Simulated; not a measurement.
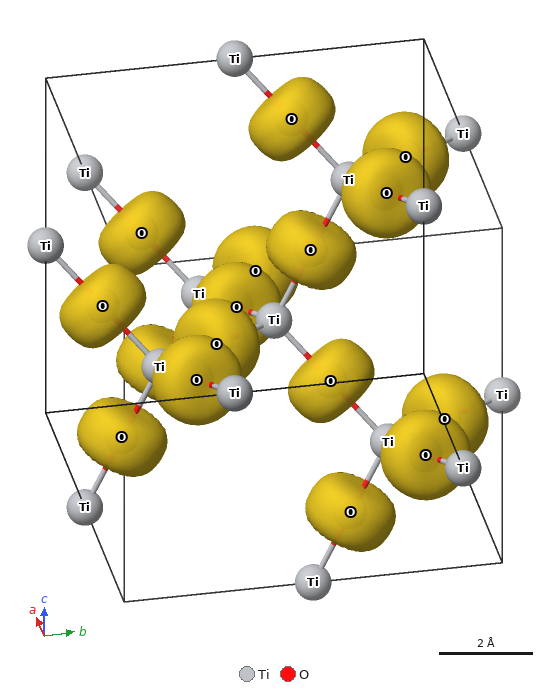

Figure. TiO₂. Isosurface of the electron localisation function at 0.7 (yellow), seen at an oblique angle. Only the valence region is drawn (cores and ρ < 0.01 e/Å³ removed). Sticks mark near contacts.

Space group Fd-3m (the run itself found I-42d); a cell that goes back to a database of computed crystals (as listed there, or changed since), not necessarily the ambient phase; started from the SiO2-122 prototype, which need not be the ambient phase; computed without spin polarisation.

Theory: DFT, r2SCAN+rVV10, plane waves, PAW.

Core electrons are frozen (PAW), and the valence fields are smoothed inside the atomic spheres.

What do the ELF domains correspond to?

At this value the surface marks out 16 regions wrapped around O (the valence shell of each), counted in one cell of 24 atoms. Any copies at cell faces, edges or corners count once.

Values along some short contacts:
Ti–O (1.81 Å): the ELF peaks at about 0.80 in the valence shell of O, 0.6 Å from its nucleus, and is about 0.25 at the midpoint (no localised pair shows between them).

Does the calculation make it a metal, or give it a gap?

It is gapped, with a Kohn–Sham gap of 3.8 eV on the k-point mesh (the band edges may lie off the mesh, which would make the gap smaller).

Run time: the r2SCAN+rVV10 relaxation behind this (6 atoms in its input) took 77 s of wall time on 2 threads of Arm Neoverse V1, with a peak memory of 0.94 GiB. The command was `dft run input.yaml --threads 2 --pin off --max-ram 2211MiB --backend cpu --events-out ev --progress --plain --runs-dir out`. The host was shared, and the program was a development build.
